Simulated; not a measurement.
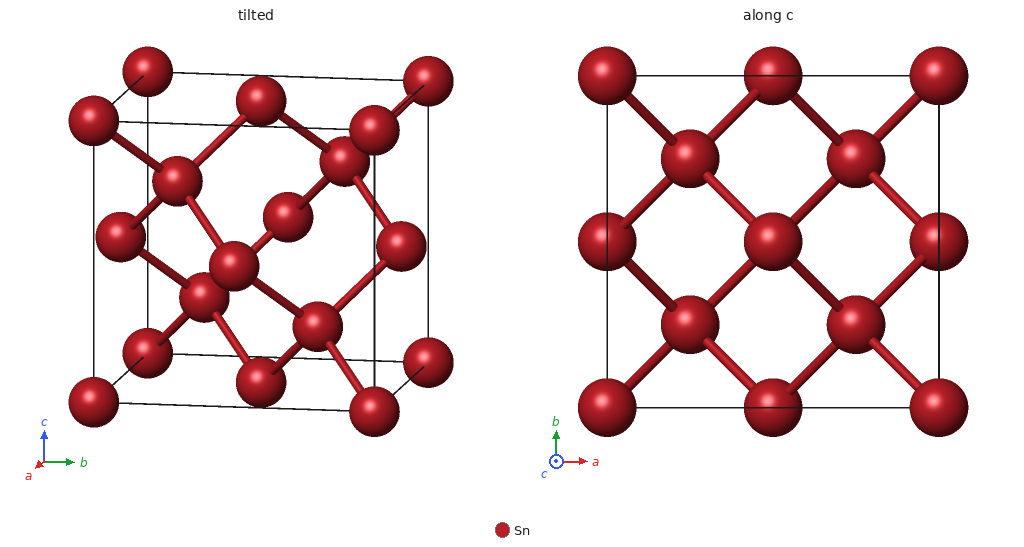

The crystal in a ball-and-stick representation, seen slightly off an axis and along the c axis. The edges of the conventional unit cell are marked.

Sn, diamond, space group Fd-3m (No. 227), a = 6.569 Å, b = 6.569 Å, c = 6.569 Å, α = 90.00°, β = 90.00°, γ = 90.00°. Provenance: a structure type filled with this element by a generator (whether the element takes this form wasn't checked). Earlier steps of the study may have refined or changed the cell and positions. The program was used for an electronic-structure calculation on it.

This one geometry was computed with an electronic-structure code (DFT, plane waves, PAW) at three levels of theory: PBE, PBE with spin-orbit coupling and LDA. It was relaxed beforehand with r2SCAN.

Q: Which level gives the highest pressure at this volume, and what does that say about its equilibrium volume?

A: Highest: PBE (1.6 GPa) and PBE with spin-orbit coupling (1.5 GPa), which points to the largest equilibrium volume. Lowest, with the smallest volume: LDA (-1.7 GPa). Levels within 0.5 GPa of each other can't be told apart.

Q: How does the band gap change with the level of theory?

A: All levels give a metal.

Q: Collect the results in a table.

A:
| level | cutoff (eV) | k-mesh of the run's cell | gap (eV) | pressure (GPa) |
| --- | --- | --- | --- | --- |
| PBE | 420 | 6×6×6 | metal | 1.6 |
| PBE with spin-orbit coupling | 420 | 6×6×6 | metal | 1.5 |
| LDA | 420 | 6×6×6 | metal | -1.7 |

Gaps are taken on the k-mesh, the band path or extra points of each run.

Run times: 3 timed runs behind this (inputs of 2 atoms) took 0.71 to 3.2 s of wall time each, on 4 threads of Intel Xeon Platinum 8375C (Ice Lake). Of these: LDA single point, 0.71 s; PBE band structure, 0.94 s. Launch command: `dft run input.yaml --threads 4 --pin off --max-ram 7372MiB --backend cpu --events-out ev --progress --plain --runs-dir out`. The times give a sense of scale, and aren't a controlled comparison. The hosts were shared, and the program was a development build.
